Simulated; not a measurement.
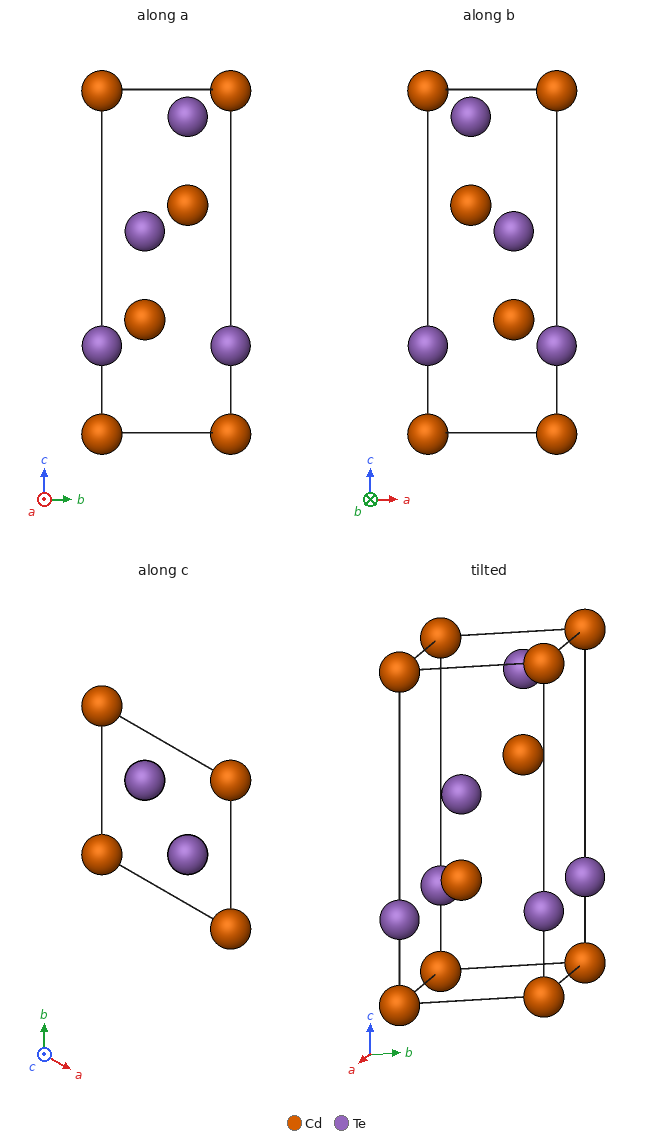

A spheres-only rendering, viewed along the a axis, along the b axis, along the c axis and slightly off an axis. Atoms at the boundary of the conventional unit cell (the box) are drawn once for each face, edge or corner they touch.

Lattice parameters: a = 4.7902 Å, b = 4.7902 Å, c = 11.0645 Å, α = 90.000°, β = 90.000°, γ = 120.000°.

> Express the structure as a CIF in P1 with every atom of the cell, with free fractional coordinates to two decimals.

```cif
data_structure
_symmetry_space_group_name_H-M 'P 1'
_symmetry_Int_Tables_number 1
_cell_length_a 4.7902
_cell_length_b 4.7902
_cell_length_c 11.0645
_cell_angle_alpha 90.000
_cell_angle_beta 90.000
_cell_angle_gamma 120.000
_cell_volume 219.88
loop_
_atom_site_label
_atom_site_type_symbol
_atom_site_fract_x
_atom_site_fract_y
_atom_site_fract_z
_atom_site_occupancy
Cd1 Cd 0.3333 0.6667 0.66 1
Te1 Te 0.3333 0.6667 0.92 1
Cd2 Cd 0.00 0.00 0.00 1
Te2 Te 0.00 0.00 0.25 1
Cd3 Cd 0.6667 0.3333 0.33 1
Te3 Te 0.6667 0.3333 0.59 1
```

It goes back to a structure type filled with these elements by a generator (whether the compound takes this form wasn't checked). The cell was then strained or its atoms displaced on purpose. It was run through an electronic-structure code as a DFT input.

Cost: the PBE single point behind this (2 atoms in its input) took 1.5 s of wall time on 4 threads (processor not recorded). Command: `dft run input.yaml --threads 4 --pin off --max-ram 3686MiB --backend cpu --events-out ev --progress --plain --runs-dir out`. The program was a development build.
